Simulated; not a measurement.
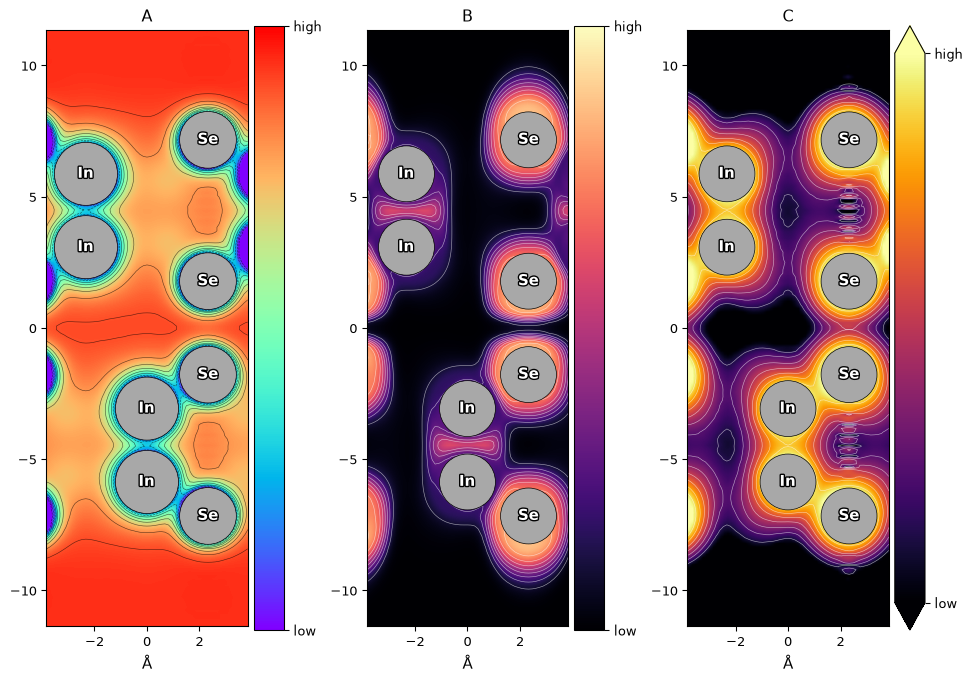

InSe (slab): 3 fields on the (110) plane of the calculation cell, a cut from vacuum to vacuum, with unlabelled colour scales. Grey discs cover the atomic cores.

A point of a scan over the structure, not its minimum; PAW files of the earlier set (soft_1).

All numbers below come from an electronic-structure code, DFT PBE+D3(BJ), scalar-relativistic, plane waves, PAW.

> Which field does each panel show? The fields are: electron localisation function, electrostatic potential energy of an electron and valence pseudo-density.

Panel A: electrostatic potential energy of an electron (low next to the atoms, rising into the space between them). Panel B: electron localisation function. Panel C: valence pseudo-density. From the grid: In–Se (2.66 Å): the density is about 0.39 e/Å³ at the midpoint; the ELF is about 0.50 at the midpoint. In–In (2.79 Å): ρ is about 0.33 e/Å³ halfway; the ELF reaches about 0.55 near the midpoint.

A run of the PBE+D3(BJ) single point behind this (8 atoms in its input) needed 51 s of wall time on one thread of Arm Neoverse V2, with a peak memory of 0.62 GiB. The host was shared with other jobs. The program was a development build.
